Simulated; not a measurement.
## Geometry relaxation, with input and output: Ge (part 2 of 2)

Continued. System: Ge (P6₃/mcm, 10 atoms in the cell). Method: DFT PBE, scalar-relativistic, plane waves, PAW, no spin polarisation; cutoff 420 eV, 6×6×4 k-mesh, Gaussian smearing of 0.1 eV. The structure was made by a generator, so it may or may not be a known phase.

Geometry of the input (Å; fractional positions):
```
5.3972  0.0000  0.0000
-2.6986  4.6741  0.0000
0.0000  0.0000  6.3691
Ge 0.2746  0.0000  0.2500
Ge 0.0000  0.2746  0.2500
Ge 0.7254  0.7254  0.2500
Ge 0.7254  0.0000  0.7500
Ge 0.0000  0.7254  0.7500
Ge 0.2746  0.2746  0.7500
Ge 0.3333  0.6667  0.0000
Ge 0.6667  0.3333  0.5000
Ge 0.6667  0.3333  0.0000
Ge 0.3333  0.6667  0.5000
```

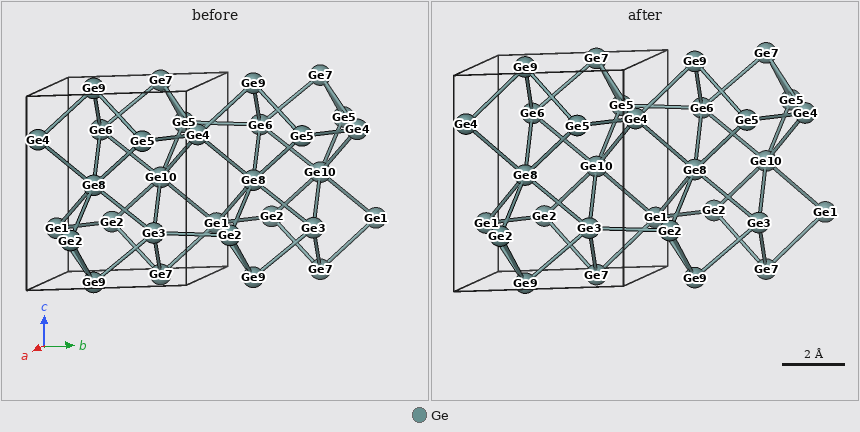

*Before (left) and after (right) the relaxation, at one scale (ball-and-stick view of the cell of the calculation, repeated 1 × 2 × 1, seen slightly off an axis).*

The largest moves relative to the cell, 0.010 Å, are those of Ge1, Ge2, Ge3, Ge4, Ge5 and Ge6. The volume changes by +25.7 %, with a = b 5.397 → 5.734 Å (+6.2 %), c 6.369 → 7.093 Å (+11.4 %). Among the contacts that change: Ge1–Ge10 2.538 → 2.753 Å, Ge1–Ge2 2.567 → 2.710 Å. Among the angles that change: Ge7–Ge1–Ge10 77.7° → 80.2°. The space group stays P6_3/mcm (No. 193). After 5 geometry steps the energy has fallen by 2.623 eV per cell of the calculation. Largest force component: 0.51 eV/Å at the start, 0.0017 eV/Å at the end. The pressure goes from 24.33 to 0.06 GPa. The energy change given includes the shifts at the re-selections in mid-walk, which come without any move. A last SCF at the same geometry on a re-selected plane-wave basis shifts the energy by −0.2 meV per cell of the calculation. (Atoms are counted from 1 in the order of the input.)

```
basis re-selected at this cell: Δ(F+E_penalty+E_count) = -1.830e-4 eV, ΔP = -0.002 GPa vs the last step (what re-selecting the basis moved, of the pressure what is left beyond the Pulay correction that the steps carried, after the strain that the cell walked since its last selection, with what the two solves' SCF thresholds leave and, on support functions, any second-order correction that the steps lacked; it is no measure of the basis error at this ecutwfc). This SCF's stress stands 1.69e-1 GPa from its target on what of the cell is left free (relax.cell.stress_tol is 4.00e-1 GPa) and its largest allowed force component is 1.69e-3 eV/Å (relax.f_tol is 4.00e-2 eV/Å): within both
SCF converged after 5 iterations
Free energy (F): -42946.955819 eV
Harris-Foulkes:  -42946.955819 eV  (|F-HF|=2.71e-9)
Internal energy: -42946.931331 eV  (E = F + TS)
E sigma→0 (E₀):  -42946.943575 eV
Entropy (-TS):   -0.024489 eV (-2.449 meV/atom)
Fermi energy:    9.904984 eV
--- Per-component energies (eV) ---
  E_band       = -1276.786171
  E_kinetic    = 1102.478685
  E_local      = -22388.958657  (includes V_loc(G=0)·N_el)
  E_nonlocal   = 4159.792177
  E_hartree    = 9786.800913
  E_xc         = -754.080580
  E_vxc        = -643.102588  (∫ρ·V_xc dr)
  E_paw        = -20172.296395  (= ΣΔE_a)
  E_vpaw       = -3080.602725  (= ΣTr[D̂ρ^β])
  E_aug_tail   = 0.003584  (compensation charges beyond the density's cutoff)
  E_ewald      = -14680.671057
  E_smearing   = -0.024489  (= −TS)
  E_closure    = -0.000000  (closes the sum)
  Σ components = -42946.955819   (vs F -42946.955819, Δ=0.00e0)
--- Forces (eV/Å), atoms counted from 1 ---
  atom   1  Ge     0.00168809    -0.00000000     0.00000000
  atom   2  Ge    -0.00084405     0.00146193    -0.00000000
  atom   3  Ge    -0.00084405    -0.00146193    -0.00000000
  atom   4  Ge    -0.00168809     0.00000000     0.00000000
  atom   5  Ge     0.00084405    -0.00146193     0.00000000
  atom   6  Ge     0.00084405     0.00146193     0.00000000
  atom   7  Ge    -0.00000000    -0.00000000    -0.00000000
  atom   8  Ge     0.00000000     0.00000000     0.00000000
  atom   9  Ge     0.00000000     0.00000000     0.00000000
  atom  10  Ge    -0.00000000    -0.00000000    -0.00000000
  max |Σ_I F_I| component: 1.85e-17 eV/Å
--- Stress (GPa, compression-positive) ---
        0.010451      -0.000000      -0.000000
       -0.000000       0.010451      -0.000000
       -0.000000      -0.000000       0.169487
  P = ⅓ Tr σ = 0.0635 GPa (0.635 kbar)
--- Band table (eV; the first three rows and the last of 21) ---
  k-point 0: bands = ["-14.7547", "-14.7547", "-14.7487", "-14.7487", "-14.7442", "-14.7442", "-14.7286", "-14.7205", "-14.7205", "-14.6957", "-14.6955", "-14.6955", "-14.6894", "-14.6894", "-14.6876", "-14.6824", "-14.6824", "-14.6778", "-14.6756", "-14.6756", "-14.6720", "-14.6565", "-14.6565", "-14.6519", "-14.6484", "-14.6484", "-14.6237", "-14.6237", "-14.6205", "-14.6205", "-14.6145", "-14.6023", "-14.5967", "-14.5921", "-14.5921", "-14.5915", "-14.5878", "-14.5878", "-14.5772", "-14.5772", "-14.5744", "-14.5744", "-14.5644", "-14.5644", "-14.5631", "-14.5540", "-14.5540", "-14.5441", "-14.5368", "-14.5368", "-2.8283", "-0.4794", "0.4114", "1.8807", "2.7591", "2.7591", "2.8582", "2.8582", "3.0696", "3.6705", "5.7979", "6.3900", "6.3900", "6.5464", "7.3129", "7.3129", "7.7194", "7.7194", "8.3074", "8.3074", "8.6312", "9.6574", "10.7679", "12.9460", "13.5548", "13.5548", "14.7335", "14.7335", "15.1751", "15.1751", "15.2209", "15.6048", "15.7295", "15.7295"]
  k-point 1: bands = ["-14.7512", "-14.7512", "-14.7475", "-14.7475", "-14.7431", "-14.7431", "-14.7262", "-14.7262", "-14.7231", "-14.6967", "-14.6967", "-14.6938", "-14.6906", "-14.6904", "-14.6904", "-14.6815", "-14.6815", "-14.6790", "-14.6790", "-14.6774", "-14.6741", "-14.6631", "-14.6564", "-14.6528", "-14.6494", "-14.6494", "-14.6294", "-14.6294", "-14.6104", "-14.6104", "-14.6091", "-14.6017", "-14.5976", "-14.5937", "-14.5892", "-14.5892", "-14.5840", "-14.5840", "-14.5778", "-14.5778", "-14.5715", "-14.5715", "-14.5652", "-14.5652", "-14.5594", "-14.5568", "-14.5568", "-14.5462", "-14.5411", "-14.5411", "-2.6527", "-1.2908", "1.4193", "2.0456", "2.8088", "2.8088", "2.8835", "2.8835", "3.0221", "3.2173", "5.6766", "6.0696", "6.0696", "6.4201", "6.4201", "7.2045", "7.3576", "9.0212", "9.0212", "9.0727", "9.0727", "10.2407", "11.2681", "12.1425", "12.7339", "12.7339", "13.3203", "13.3203", "14.5081", "14.9089", "14.9089", "15.3407", "15.3407", "16.2024"]
  k-point 2: bands = ["-14.7462", "-14.7462", "-14.7462", "-14.7462", "-14.7375", "-14.7375", "-14.7375", "-14.7375", "-14.7091", "-14.7091", "-14.6954", "-14.6954", "-14.6954", "-14.6954", "-14.6808", "-14.6808", "-14.6808", "-14.6808", "-14.6775", "-14.6775", "-14.6763", "-14.6763", "-14.6548", "-14.6548", "-14.6425", "-14.6425", "-14.6425", "-14.6425", "-14.6000", "-14.6000", "-14.5997", "-14.5997", "-14.5917", "-14.5917", "-14.5917", "-14.5917", "-14.5822", "-14.5822", "-14.5822", "-14.5822", "-14.5670", "-14.5670", "-14.5670", "-14.5670", "-14.5520", "-14.5520", "-14.5519", "-14.5519", "-14.5519", "-14.5519", "-2.1307", "-2.1307", "2.5230", "2.5230", "2.5762", "2.5762", "2.8859", "2.8859", "2.8859", "2.8859", "5.8867", "5.8867", "5.9246", "5.9246", "5.9246", "5.9246", "9.1104", "9.1104", "10.2198", "10.2198", "10.2198", "10.2198", "11.5786", "11.5786", "11.6642", "11.6642", "11.6642", "11.6642", "15.0652", "15.0652", "15.0652", "15.0652", "15.4363", "15.4363"]
  k-point 20: bands = ["-14.7469", "-14.7469", "-14.7449", "-14.7449", "-14.7449", "-14.7449", "-14.7326", "-14.7326", "-14.7187", "-14.7187", "-14.6955", "-14.6955", "-14.6955", "-14.6955", "-14.6871", "-14.6871", "-14.6871", "-14.6871", "-14.6682", "-14.6682", "-14.6678", "-14.6678", "-14.6503", "-14.6503", "-14.6503", "-14.6503", "-14.6126", "-14.6126", "-14.6118", "-14.6118", "-14.6118", "-14.6118", "-14.6022", "-14.6022", "-14.5842", "-14.5842", "-14.5842", "-14.5842", "-14.5778", "-14.5778", "-14.5778", "-14.5778", "-14.5694", "-14.5694", "-14.5583", "-14.5583", "-14.5583", "-14.5583", "-14.5200", "-14.5200", "-0.3353", "-0.3353", "-0.3353", "-0.3353", "-0.0139", "-0.0139", "4.4410", "4.4410", "4.4410", "4.4410", "6.2740", "6.2740", "7.0848", "7.0848", "7.0848", "7.0848", "8.3428", "8.3428", "11.0202", "11.0202", "11.0202", "11.0202", "11.0540", "11.0540", "12.0716", "12.0716", "12.0716", "12.0716", "13.2848", "13.2848", "14.8647", "14.8647", "14.8647", "14.8647"]
--- Relaxed structure (6 steps of the walk, 6 accepted, 2 SCFs on fresh bases) ---
  F+E_penalty+E_count = -42946.95581935 eV   max|allowed force component| = 1.688e-3 eV/Å   (the final SCF, on the basis selected at the relaxed cell)
  cell:  # Å, volume = 201.9975 Å³
    - [5.734289299091606, -3.0670602318608887e-9, -7.966768676552175e-35]
    - [-2.867144646889651, 4.966040207196124, 4.7449755765920295e-34]
    - [-9.401403414864797e-35, 5.9228841513648235e-34, 7.093428300514923]
  atoms:
    - { symbol: Ge, position: [0.27287896879532547, -1.0833902430154956e-19, 0.25000000000000006] }
    - { symbol: Ge, position: [-2.7755575615628914e-17, 0.2728789687953255, 0.25000000000000006] }
    - { symbol: Ge, position: [0.7271210312046745, 0.7271210312046748, 0.25000000000000006] }
    - { symbol: Ge, position: [0.7271210312046744, 1.0601937721940348e-19, 0.7500000000000001] }
    - { symbol: Ge, position: [-3.2429106968201323e-35, 0.7271210312046745, 0.7500000000000001] }
    - { symbol: Ge, position: [0.27287896879532547, 0.27287896879532547, 0.7500000000000001] }
    - { symbol: Ge, position: [0.33333333333333337, 0.6666666666666667, 2.0915111956125629e-35] }
    - { symbol: Ge, position: [0.6666666666666667, 0.33333333333333337, 0.5000000000000001] }
    - { symbol: Ge, position: [0.6666666666666667, 0.33333333333333337, 1.8722805040242587e-34] }
    - { symbol: Ge, position: [0.33333333333333337, 0.6666666666666667, 0.5000000000000001] }
```

Trajectory as extended XYZ (Å, eV, eV/Å), 8 frames, from step=1 to step=8
```
10
Lattice="5.3972 0.0000 0.0000 -2.6986 4.6741 0.0000 0.0000 0.0000 6.3691" Properties=species:S:1:pos:R:3:forces:R:3 step=1 energy=-42944.33271 pressure_GPa=24.33
Ge    1.4822    0.0000    1.5923   -0.5089   0.0000   0.0000
Ge   -0.7411    1.2836    1.5923    0.2544  -0.4407   0.0000
Ge    1.9575    3.3905    1.5923    0.2544   0.4407   0.0000
Ge    3.9150    0.0000    4.7768    0.5089   0.0000   0.0000
Ge   -1.9575    3.3905    4.7768   -0.2544   0.4407   0.0000
Ge    0.7411    1.2836    4.7768   -0.2544  -0.4407   0.0000
Ge    0.0000    3.1161    0.0000    0.0000   0.0000   0.0000
Ge    2.6986    1.5580    3.1845    0.0000   0.0000   0.0000
Ge    2.6986    1.5580    0.0000    0.0000   0.0000   0.0000
Ge    0.0000    3.1161    3.1845    0.0000   0.0000   0.0000
10
Lattice="5.5909 0.0000 0.0000 -2.7955 4.8419 0.0000 0.0000 0.0000 6.6793" Properties=species:S:1:pos:R:3:forces:R:3 step=2 energy=-42946.37548 pressure_GPa=8.96
Ge    1.5271    0.0000    1.6698   -0.1909   0.0000   0.0000
Ge   -0.7635    1.3225    1.6698    0.0954  -0.1653   0.0000
Ge    2.0319    3.5194    1.6698    0.0954   0.1653   0.0000
Ge    4.0639    0.0000    5.0095    0.1909   0.0000   0.0000
Ge   -2.0319    3.5194    5.0095   -0.0954   0.1653   0.0000
Ge    0.7635    1.3225    5.0095   -0.0954  -0.1653   0.0000
Ge    0.0000    3.2279    0.0000    0.0000   0.0000   0.0000
Ge    2.7955    1.6140    3.3397    0.0000   0.0000   0.0000
Ge    2.7955    1.6140    0.0000    0.0000   0.0000   0.0000
Ge    0.0000    3.2279    3.3397    0.0000   0.0000   0.0000
10
Lattice="5.6957 0.0000 0.0000 -2.8479 4.9327 0.0000 0.0000 0.0000 6.9386" Properties=species:S:1:pos:R:3:forces:R:3 step=3 energy=-42946.86952 pressure_GPa=2.17
Ge    1.5559    0.0000    1.7347   -0.0680   0.0000   0.0000
Ge   -0.7779    1.3474    1.7347    0.0340  -0.0589   0.0000
Ge    2.0699    3.5852    1.7347    0.0340   0.0589   0.0000
Ge    4.1399    0.0000    5.2040    0.0680   0.0000   0.0000
Ge   -2.0699    3.5852    5.2040   -0.0340   0.0589   0.0000
Ge    0.7779    1.3474    5.2040   -0.0340  -0.0589   0.0000
Ge    0.0000    3.2884    0.0000    0.0000   0.0000   0.0000
Ge    2.8479    1.6442    3.4693    0.0000   0.0000   0.0000
Ge    2.8479    1.6442    0.0000    0.0000   0.0000   0.0000
Ge    0.0000    3.2884    3.4693    0.0000   0.0000   0.0000
10
Lattice="5.6989 0.0000 0.0000 -2.8495 4.9354 0.0000 0.0000 0.0000 7.1539" Properties=species:S:1:pos:R:3:forces:R:3 step=4 energy=-42946.89732 pressure_GPa=-0.15
Ge    1.5625    0.0000    1.7885   -0.0282   0.0000   0.0000
Ge   -0.7813    1.3532    1.7885    0.0141  -0.0244   0.0000
Ge    2.0682    3.5822    1.7885    0.0141   0.0244   0.0000
Ge    4.1364    0.0000    5.3654    0.0282   0.0000   0.0000
Ge   -2.0682    3.5822    5.3654   -0.0141   0.0244   0.0000
Ge    0.7813    1.3532    5.3654   -0.0141  -0.0244   0.0000
Ge    0.0000    3.2903    0.0000    0.0000   0.0000   0.0000
Ge    2.8495    1.6451    3.5770    0.0000   0.0000   0.0000
Ge    2.8495    1.6451    0.0000    0.0000   0.0000   0.0000
Ge    0.0000    3.2903    3.5770    0.0000   0.0000   0.0000
10
Lattice="5.7394 0.0000 0.0000 -2.8697 4.9705 0.0000 0.0000 0.0000 7.0485" Properties=species:S:1:pos:R:3:forces:R:3 step=5 energy=-42946.91087 pressure_GPa=-0.14
Ge    1.5635    0.0000    1.7621    0.0057   0.0000   0.0000
Ge   -0.7817    1.3540    1.7621   -0.0029   0.0049   0.0000
Ge    2.0880    3.6165    1.7621   -0.0029  -0.0049   0.0000
Ge    4.1759    0.0000    5.2864   -0.0057   0.0000   0.0000
Ge   -2.0880    3.6165    5.2864    0.0029  -0.0049   0.0000
Ge    0.7817    1.3540    5.2864    0.0029   0.0049   0.0000
Ge    0.0000    3.3137    0.0000    0.0000   0.0000   0.0000
Ge    2.8697    1.6568    3.5243    0.0000   0.0000   0.0000
Ge    2.8697    1.6568    0.0000    0.0000   0.0000   0.0000
Ge    0.0000    3.3137    3.5243    0.0000   0.0000   0.0000
10
Lattice="5.7394 0.0000 0.0000 -2.8697 4.9705 0.0000 0.0000 0.0000 7.0485" Properties=species:S:1:pos:R:3:forces:R:3 step=6 energy=-42946.95217 pressure_GPa=0.32
Ge    1.5635    0.0000    1.7621    0.0049   0.0000   0.0000
Ge   -0.7817    1.3540    1.7621   -0.0024   0.0042   0.0000
Ge    2.0880    3.6165    1.7621   -0.0024  -0.0042   0.0000
Ge    4.1759    0.0000    5.2864   -0.0049   0.0000   0.0000
Ge   -2.0880    3.6165    5.2864    0.0024  -0.0042   0.0000
Ge    0.7817    1.3540    5.2864    0.0024   0.0042   0.0000
Ge    0.0000    3.3137    0.0000    0.0000   0.0000   0.0000
Ge    2.8697    1.6568    3.5243    0.0000   0.0000   0.0000
Ge    2.8697    1.6568    0.0000    0.0000   0.0000   0.0000
Ge    0.0000    3.3137    3.5243    0.0000   0.0000   0.0000
10
Lattice="5.7343 0.0000 0.0000 -2.8671 4.9660 0.0000 0.0000 0.0000 7.0934" Properties=species:S:1:pos:R:3:forces:R:3 step=7 energy=-42946.95564 pressure_GPa=0.07
Ge    1.5648    0.0000    1.7734    0.0017   0.0000   0.0000
Ge   -0.7824    1.3551    1.7734   -0.0009   0.0015   0.0000
Ge    2.0848    3.6109    1.7734   -0.0009  -0.0015   0.0000
Ge    4.1695    0.0000    5.3201   -0.0017   0.0000   0.0000
Ge   -2.0848    3.6109    5.3201    0.0009  -0.0015   0.0000
Ge    0.7824    1.3551    5.3201    0.0009   0.0015   0.0000
Ge    0.0000    3.3107    0.0000    0.0000   0.0000   0.0000
Ge    2.8671    1.6553    3.5467    0.0000   0.0000   0.0000
Ge    2.8671    1.6553    0.0000    0.0000   0.0000   0.0000
Ge    0.0000    3.3107    3.5467    0.0000   0.0000   0.0000
10
Lattice="5.7343 0.0000 0.0000 -2.8671 4.9660 0.0000 0.0000 0.0000 7.0934" Properties=species:S:1:pos:R:3:forces:R:3 step=8 energy=-42946.95582 pressure_GPa=0.06
Ge    1.5648    0.0000    1.7734    0.0017   0.0000   0.0000
Ge   -0.7824    1.3551    1.7734   -0.0008   0.0015   0.0000
Ge    2.0848    3.6109    1.7734   -0.0008  -0.0015   0.0000
Ge    4.1695    0.0000    5.3201   -0.0017   0.0000   0.0000
Ge   -2.0848    3.6109    5.3201    0.0008  -0.0015   0.0000
Ge    0.7824    1.3551    5.3201    0.0008   0.0015   0.0000
Ge    0.0000    3.3107    0.0000    0.0000   0.0000   0.0000
Ge    2.8671    1.6553    3.5467    0.0000   0.0000   0.0000
Ge    2.8671    1.6553    0.0000    0.0000   0.0000   0.0000
Ge    0.0000    3.3107    3.5467    0.0000   0.0000   0.0000
```

Key numbers

| quantity | value |
| --- | --- |
| outcome | converged |
| space group (tolerance 0.01 Å) | P6₃/mcm (193) |
| electrons treated | 140 |
| free energy | −42946.9558 eV |
| Fermi energy | 9.905 eV |
| gap on the k-point mesh | none (metallic) |
| pressure | 0.06 GPa |
| final volume | 202.00 Å³ |
| largest force (length of the vector) at the end | 0.002 eV/Å |
| final cell | a = 5.734 Å, b = 5.734 Å, c = 7.093 Å, α = 90.00°, β = 90.00°, γ = 120.00° |
| hardware | 1 thread of Intel Xeon @ 2.50GHz (Skylake/Cascade Lake), 189 GiB of memory available, shared host |
| wall time | 4.9 min |
| peak memory | 0.62 GiB |
